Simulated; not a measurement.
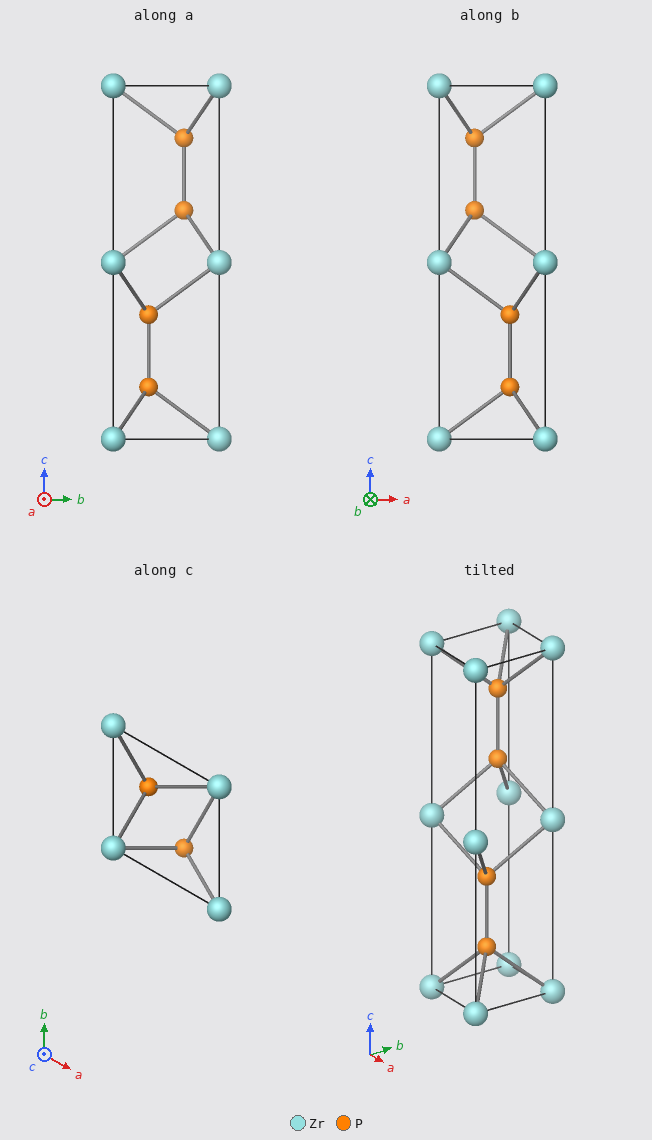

Ball-and-stick drawing of the structure, looking along the a axis, along the b axis, along the c axis and slightly off an axis. Atoms at the boundary of the conventional unit cell (the box) are drawn once for each face, edge or corner they touch.

Lattice parameters: a = 3.6732 Å, b = 3.6732 Å, c = 10.6014 Å, α = 90.000°, β = 90.000°, γ = 120.000°.

**Give the atomic positions as a CIF in P1 with every atom of the cell, with free fractional coordinates to two decimals.**

```cif
data_structure
_symmetry_space_group_name_H-M 'P 1'
_symmetry_Int_Tables_number 1
_cell_length_a 3.6732
_cell_length_b 3.6732
_cell_length_c 10.6014
_cell_angle_alpha 90.000
_cell_angle_beta 90.000
_cell_angle_gamma 120.000
_cell_volume 123.87
loop_
_atom_site_label
_atom_site_type_symbol
_atom_site_fract_x
_atom_site_fract_y
_atom_site_fract_z
_atom_site_occupancy
Zr1 Zr 0.00 0.00 0.00 1
Zr2 Zr 0.00 0.00 0.50 1
P1 P 0.3333 0.6667 0.85 1
P2 P 0.3333 0.6667 0.65 1
P3 P 0.6667 0.3333 0.15 1
P4 P 0.6667 0.3333 0.35 1
```

Its origin is a structure type filled with these elements by a generator (whether the compound takes this form wasn't checked). Earlier steps of the study may have refined or changed the cell and positions. The program was used for an electronic-structure calculation on it.

Run time: the PBE single point behind this (6 atoms in its input) took 9.1 s of wall time on one thread of Arm Neoverse V2, with a peak memory of 0.41 GiB. Launch command: `dft run input.yaml --threads 1 --pin off --max-ram 2560MiB --backend cpu --events-out ev --progress --plain --runs-dir out`. The host was shared, and the program was a development build.
